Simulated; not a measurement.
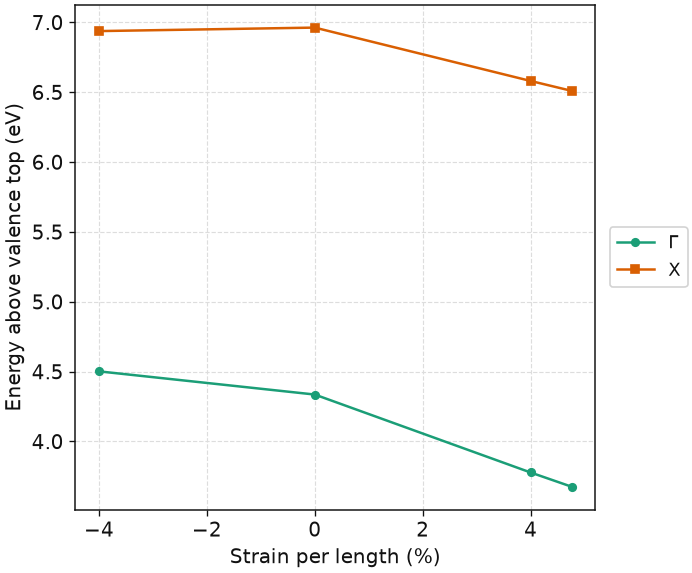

Lowest conduction level at each named k point, counted from the valence-band top at Γ. The names follow the standardised cell of this lattice; in reduced coordinates of the cell that was run, X is (−0.5, −0.5, 0).

System: zincblende MgO, space group F-43m, 2 atoms in the primitive cell, relaxed with r2SCAN; unstrained, cubic a = 4.564 Å. The cell is strained biaxially in the (111) plane; the length along [111] and the atoms are relaxed again with r2SCAN. Points keep the names and reduced coordinates of the unstrained primitive cell. Method: r2SCAN, built-in PAW set, no spin polarisation, no spin-orbit coupling, 10×10×10 k mesh, 500 eV cutoff, fixed occupations.

Question: How does each level move from −4 % to +4.76 %?

Answer: Γ falls by 0.82 eV and X goes from 6.94 through a maximum of 6.96 eV near 0 % to 6.51 eV.

Question: Which of these conduction levels is lowest, and does that change?

Answer: The lowest is the one at Γ, over the whole range, so among these points the gap stays direct.

The values:
| strain | Γ (eV) | X (eV) |
| --- | --- | --- |
| −4 % | 4.50 | 6.94 |
| 0 % | 4.34 | 6.96 |
| +4 % | 3.78 | 6.58 |
| +4.76 % | 3.68 | 6.51 |

The strain splits the threefold valence top at Γ, and levels count from its highest part. The PAW data sets were made with another functional. LDA, GGA and most meta-GGA functionals understate gaps. The usual form of MgO is rocksalt.

Cost: 4 timed runs behind this (r2SCAN single point; inputs of 2 atoms) needed 3.1 to 9.8 s of wall time each, on 2 to 4 threads (processor not recorded). Launch command of the longest: `dft run input.yaml --threads 4 --pin off --max-ram 3686MiB --backend cpu --events-out ev --progress --plain --runs-dir out`. The program was a development build.
